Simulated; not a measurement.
# TiNiF6: band-structure calculation (part 1 of 2)

The run: band-structure calculation of TiNiF6 (Fm-3m, 8 atoms in the cell). Method and program: DFT with PBE, PAW plane waves, Ueff = 3.77 eV on Ni d; Ueff = 6.49 eV on Ti d, spin-polarised.

The structure is a generated one, with these elements put on the sites of a known structure type; it need not be a known phase. Figures and captions count atoms from 1; the log counts them from 0 in places.

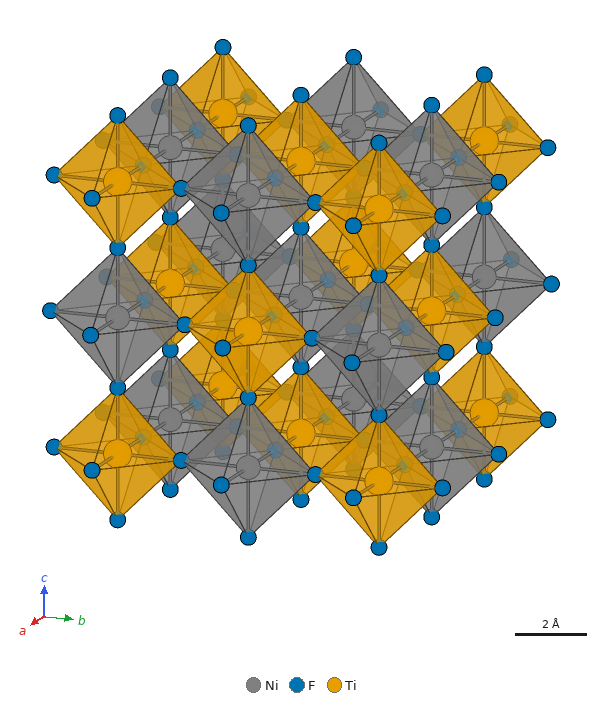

The input geometry (polyhedral view of the cell 4 times as large as that of the calculation, set on its symmetry axes, seen slightly off an axis; polyhedra are completed across the faces of the cell).

### Input file
```yaml
crystal:
  lattice:
    - [0.0, 3.968909, 3.968909]
    - [3.968909, 0.0, 3.968909]
    - [3.968909, 3.968909, 0.0]
  atoms:
    - { symbol: Ni, position: [0.5, 0.5, 0.5], spin: 2.0 }
    - { symbol: F, position: [0.24318, 0.24318, 0.75682] }
    - { symbol: F, position: [0.75682, 0.75682, 0.24318] }
    - { symbol: F, position: [0.75682, 0.24318, 0.24318] }
    - { symbol: F, position: [0.24318, 0.75682, 0.75682] }
    - { symbol: F, position: [0.24318, 0.75682, 0.24318] }
    - { symbol: F, position: [0.75682, 0.24318, 0.75682] }
    - { symbol: Ti, position: [0.0, 0.0, 0.0], spin: 1.0 }
kpoints:
  mp_grid: { grid: [5, 5, 5], shift: [0, 0, 0] }
  band_path:
    path:
      - [0.0, 0.0, 0.0]
      - [0.5, 0.0, 0.5]
      - [0.625, 0.25, 0.625]
      - [0.375, 0.375, 0.75]
      - [0.0, 0.0, 0.0]
      - [0.5, 0.5, 0.5]
      - [0.5, 0.25, 0.75]
      - [0.5, 0.0, 0.5]
    npoints: 10
magnetization:
  spin_polarized: true
scf:
  occupations: { method: gaussian, width: 0.0139 }
  lower_state_search: "off"
  max_iter: 200
hamiltonian:
  pseudopotentials: { kind: paw }
  xc: pbe
  hubbard:
    sites:
      - { species: Ni, l: d, u_eff: 3.77 }
      - { species: Ti, l: d, u_eff: 6.49 }
    projectors: all-electron-ortho-atomic
basis:
  ecutwfc: 420
  fft_grid_basis: typed
output:
  forces: true
  stress: true
  eigenvalues: true
  bader: true
  populations: true
  elf: true
  write_potential: true
  volumetric_format: npy
  dos:
    e_range: [-12, 8]
    de: 0.05
    projected: { site_lists: { F: [F], Ni: [Ni], Ti: [Ti] } }
  write_density: true
checkpoint:
  read: saved_state
```

Launched with:
```bash
dft run input.yaml --threads 1 --pin off --max-ram 2560MiB --backend cpu --events-out ev --progress --plain --runs-dir out
```

### What the program printed
```
Warning: checkpoint.read: basis.xc_grid differs: saved 1, current 2 (points along each axis for each point of the dense box; where the key is left out runs that use forces, runs that use the stress, dielectric runs by a finite field, finite-displacement phonons, runs of phonons.displacement_patterns under a GGA or a meta-GGA, phonons by method: dfpt, dielectric runs by the response, runs on support functions, runs on PAW files under a meta-GGA or a hybrid on one, runs at kind: all_electron or under a hybrid on a GGA, runs under a text's formulas of a gradient, and runs on PAW files that evaluate rPW86 or Becke's exchange or LYP's correlation can take a finer level, which can go by the root key accuracy; a number is taken as typed: the saved number, typed, holds this deck to the state's level, where the deck is accepted there); the SCF iterates at this deck's level from the saved density; a trajectory continued from that state goes on on another energy surface; basis.xc_grid: 1, typed and accepted, keeps it on the saved one
Ni: projections on atomic orbitals take those of the free atom [Ne] 3s2 3p6 3d8 4s2, of charge +0.00 (hamiltonian.pseudopotentials.projection_atoms); the dataset's partial waves leave at most 1.6e-6 of an orbital's norm unspanned inside its sphere
F: projections on atomic orbitals take those of the free atom [He] 2s2 2p5, of charge +0.00 (hamiltonian.pseudopotentials.projection_atoms); the dataset's partial waves leave at most 1.6e-8 of an orbital's norm unspanned inside its sphere
Ti: projections on atomic orbitals take those of the free atom [Ne] 3s2 3p6 3d2 4s2, of charge +0.00 (hamiltonian.pseudopotentials.projection_atoms); the dataset's partial waves leave at most 4.1e-7 of an orbital's norm unspanned inside its sphere
Engine: dft, aarch64-unknown-linux-gnu
Pseudopotentials: kind: paw
Pseudopotential: Ni, paw, valence charge 18, recommended cutoff 420 eV (normal), Ni.paw
Pseudopotential: F, paw, valence charge 7, recommended cutoff 420 eV (normal), F.paw
Pseudopotential: Ti, paw, valence charge 12, recommended cutoff 420 eV (normal), Ti.paw
Functional definition: PBE
  parameter kappa = 0.804
  parameter beta = 0.06672455060314922
  exchange = pbe_x(kappa = kappa, mu = beta*pi^2/3)
  correlation = pbe_c(beta = beta)
Crystal: 8 atoms, lattice volume = 125.038 Å³
Basis set: ecut = 420 eV, 2421 PW (Γ), exchange–correlation on 80×80×80 points (8 copies of the dense FFT grid, shifted against one another)
Bands: 46, of which v1, the nominal top of the filled ones, is band 36 counted from 1 (35 counted from 0)
Symmetry: 48 space group operations
Space group: Fm-3m (ITA 225), of the structure as read, at distance tolerance 5.0e-5 Å
Magnetic group: BNS 225.116 (UNI 1618), of the structure as read, at distance tolerance 5.0e-5 Å
k-points: 10 of 125
Non-local potential: Ni, projectors of the file, l = 0: 3, l = 1: 2, l = 2: 3, l = 3: 1
Non-local potential: F, projectors of the file, l = 0: 2, l = 1: 2, l = 2: 1
Non-local potential: Ti, projectors of the file, l = 0: 3, l = 1: 2, l = 2: 3, l = 3: 1
PAW form: soft (Blöchl's): semilocal exchange-correlation on the pseudo side does not see the compensation charge
PAW one-centre angular grid: Ni, 590 points (default); XC on 64 Gauss nodes
PAW one-centre angular grid: F, 110 points (default); XC on 64 Gauss nodes
PAW one-centre angular grid: Ti, 590 points (default); XC on 64 Gauss nodes
Initial density: read from a saved state, or passed on in memory by an earlier SCF of this step, an earlier step, the calling program or the single point that the run made first
Starting moments: Σ|m| = 3 μB on 2 of 8 sites; this step starts from the density that it was given
Initial wavefunctions: pseudopotential atomic-orbital guess
Functional: x = pbe(κ = 0.804, μ = 0.2195149727645171), c = pbe(β = 0.06672455060314922)
iter 1 solved again at ethr=6.83e-5 eV; its pass at ethr=3.10e-3 eV (dr2=4.92e-2 eV) is discarded
SCF iter   1: F=—  HF=-13188.532008 eV  |F-HF|=—  |Δ(HF+E_count)|=         —  Δρ=2.33e-2 (↑6.94e-3 ↓2.33e-2)  dr2=4.93e-2  dr2_m=1.52e-1  M=2.000 μB ∫|m|=2.064 μB  β_m=1.00  ethr=6.83e-5  ⟨swp⟩=2.5  Hψ=4901  notcnv=0
preconditioner: auto → Resta (q_TF=auto, 2.489 Å⁻¹)  ε∞=4.6  [insulator: Δε(μ)=4.053 eV  Ē_g=13.100 eV  σ=0.014 eV  W_gap=1.00  n_scr=26 (ndim 8)  ℏωp=24.9 eV  f_vac=0.323  D(μ)=0.00/eV (n_scr^D=0)  ε∞_Penn≈4.6  vacuum switching on, ρ_ref=1.2e-2 e/Å³]
spin=Collinear: Resta preconditioning applied to the charge; magnetization (m = ρ↑ − ρ↓) channel mixes plain (no charge-response kernel on spin).
SCF iter   2: F=—  HF=-13189.317289 eV  |F-HF|=—  |Δ(HF+E_count)|=   7.85e-1  Δρ=9.37e-3 (↑9.37e-3 ↓8.86e-3)  dr2=2.44e-2  dr2_m=6.94e-4  M=2.000 μB ∫|m|=2.046 μB  β_m=0.30  ethr=6.83e-5  ⟨swp⟩=3.5  Hψ=1997  notcnv=0
SCF iter   3: F=—  HF=-13189.617018 eV  |F-HF|=—  |Δ(HF+E_count)|=   3.00e-1  Δρ=1.09e-3 (↑9.46e-4 ↓1.09e-3)  dr2=3.03e-4  dr2_m=6.78e-4  M=2.000 μB ∫|m|=2.045 μB  β_m=0.30  ethr=3.38e-5  ⟨swp⟩=4.1  Hψ=1911  notcnv=0
SCF iter   4: F=—  HF=-13189.621422 eV  |F-HF|=—  |Δ(HF+E_count)|=   4.40e-3  Δρ=6.08e-4 (↑6.08e-4 ↓5.93e-4)  dr2=1.00e-4  dr2_m=3.70e-4  M=2.000 μB ∫|m|=2.045 μB  β_m=0.30  ethr=4.21e-7  ⟨swp⟩=3.0  Hψ=1805  notcnv=0
SCF iter   5: F=—  HF=-13189.622015 eV  |F-HF|=—  |Δ(HF+E_count)|=   5.93e-4  Δρ=4.14e-4 (↑4.14e-4 ↓4.13e-4)  dr2=2.83e-5  dr2_m=1.87e-4  M=2.000 μB ∫|m|=2.045 μB  β_m=0.30  ethr=1.39e-7  ⟨swp⟩=2.0  Hψ=1694  notcnv=0
SCF iter   6: F=—  HF=-13189.622236 eV  |F-HF|=—  |Δ(HF+E_count)|=   2.21e-4  Δρ=2.91e-4 (↑2.88e-4 ↓2.91e-4)  dr2=2.94e-6  dr2_m=9.45e-5  M=2.000 μB ∫|m|=2.045 μB  β_m=0.30  ethr=3.93e-8  ⟨swp⟩=2.0  Hψ=1830  notcnv=0
SCF iter   7: F=—  HF=-13189.622363 eV  |F-HF|=—  |Δ(HF+E_count)|=   1.27e-4  Δρ=2.14e-4 (↑2.01e-4 ↓2.14e-4)  dr2=5.94e-7  dr2_m=4.89e-5  M=2.000 μB ∫|m|=2.044 μB  β_m=0.30  ethr=4.08e-9  ⟨swp⟩=2.0  Hψ=1830  notcnv=0
Mixer restart at iter 7: flushing history
spin-set hold released at iteration 7 (site moments contracting): the magnetisation degrees of freedom join the quasi-Newton model from the next iteration; the mixer history was flushed
SCF iter   8: F=—  HF=-13189.622427 eV  |F-HF|=—  |Δ(HF+E_count)|=   6.32e-5  Δρ=1.54e-4 (↑1.43e-4 ↓1.54e-4)  dr2=3.86e-7  dr2_m=2.51e-5  M=2.000 μB ∫|m|=2.044 μB  β_m=0.65  ethr=8.26e-10  ⟨swp⟩=2.0  Hψ=1753  notcnv=0
iter 9 did not close the SCF: its close was put off for a magnetic moment that had not settled (scf_convergence_deferred on its scf_iter line)
SCF iter   9: F=-13189.622492 eV  HF=-13189.622491 eV  |F-HF|=7.49e-8  |Δ(HF+E_count)|=   6.48e-5  Δρ=8.13e-6 (↑8.13e-6 ↓7.38e-6)  dr2=4.50e-8  dr2_m=5.18e-8  M=2.000 μB ∫|m|=2.044 μB  β_m=0.82  ethr=1.39e-10  ⟨swp⟩=7.2  Hψ=6835  notcnv=0
SCF iter  10: F=-13189.622492 eV  HF=-13189.622492 eV  |F-HF|=9.44e-9  |Δ(HF+E_count)|=   1.02e-7  Δρ=3.26e-6 (↑3.26e-6 ↓2.16e-6)  dr2=1.61e-8  dr2_m=3.91e-9  M=2.000 μB ∫|m|=2.044 μB  ethr=6.25e-11  ⟨swp⟩=5.0  Hψ=5179  notcnv=0
SCF 1 converged in 10 iterations: F = -13189.622492 eV  dr2 = 1.61e-8
  greatest PAW one-centre occupation: 1.002 electrons in one spin orbital (limit 2), on the Ni atom at site 0 (counted from 0), in its partial waves of l = 1
```

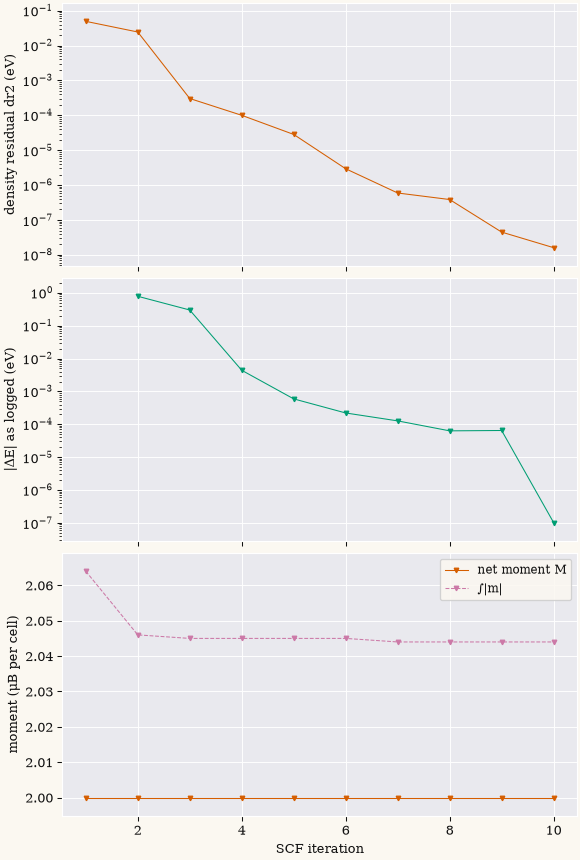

Convergence of the self-consistent field: density residual dr2, size of the energy change and magnetic moment against the SCF iteration. The residual falls at every step. The net moment stays at 2.0 μB per cell.

```
NSCF: frozen V_eff on 71 k-points
SCF converged after 10 iterations
Magnetization: 2.0000 μB (37.0000 up, 35.0000 down)
Absolute magnetization: 2.0430 μB (∫|ρ↑−ρ↓|, with the PAW one-centre terms)
Spin contamination: 0.0021 ħ² per cell (⟨S²⟩ above its minimum at these occupations)
Per-site moments (μB) at R_I (Å): [(1.7566941084063037, 0.8409185477385), (0.01961672434672701, 0.7962564147615001), (0.019616724346726976, 0.7962564147615), (0.019616724346726958, 0.7962564147615001), (0.019616724346726917, 0.7962564147615), (0.019616724346727024, 0.7962564147615001), (0.01961672434672696, 0.7962564147615), (0.03757514500855707, 0.7962564147615)]
Free energy (F): -13189.622492 eV
Harris-Foulkes:  -13189.622492 eV  (|F-HF|=9.44e-9)
Internal energy: -13189.622492 eV  (E = F + TS)
E sigma→0 (E₀):  -13189.622492 eV
Fermi energy:    2.244220 eV
--- Per-component energies (eV) ---
  E_band       = -1214.925622
  E_kinetic    = 1771.074948
  E_local      = -11390.377796  (includes V_loc(G=0)·N_el)
  E_nonlocal   = 1082.442370
  E_hartree    = 4627.548786
  E_xc         = -654.451195
  E_vxc        = -835.786891  (∫ρ·V_xc dr)
  E_hubbard    = 4.939869  (on-site DFT+U / exact-exchange correction)
  E_vhub       = -11.166213  (the Hubbard potential's part of the band-sum identity)
  E_paw        = -3877.320414  (= ΣΔE_a)
  E_vpaw       = -1086.225881  (= ΣTr[D̂ρ^β])
  E_aug_tail   = 0.013136  (compensation charges beyond the density's cutoff)
  E_ewald      = -4753.492195
  E_smearing   = -0.000000  (= −TS)
  E_closure    = 0.000000  (closes the sum)
  Σ components = -13189.622492   (vs F -13189.622492, Δ=0.00e0)
--- Forces (eV/Å), atoms counted from 1 ---
  atom   1  Ni     0.00000000     0.00000000    -0.00000000
  atom   2  F      0.00000000    -0.00000000    -0.50642325
  atom   3  F      0.00000000     0.00000000     0.50642325
  atom   4  F     -0.50642325    -0.00000000    -0.00000000
  atom   5  F      0.50642325     0.00000000     0.00000000
  atom   6  F      0.00000000    -0.50642325     0.00000000
  atom   7  F     -0.00000000     0.50642325     0.00000000
  atom   8  Ti     0.00000000     0.00000000    -0.00000000
  max |Σ_I F_I| component: 4.63e-18 eV/Å
--- Stress (GPa, compression-positive) ---
       -3.753778      -0.000000      -0.000000
        0.000000      -3.753778      -0.000000
       -0.000000      -0.000000      -3.753778
  P = ⅓ Tr σ = -3.7538 GPa (-37.538 kbar)
--- Band table (eV; the first three rows and the last of 20) ---
```

The run behind this (8 atoms in its input) needed 87 s of wall time on one thread of Arm Neoverse V1. The host was shared with other jobs. The program was a development build.
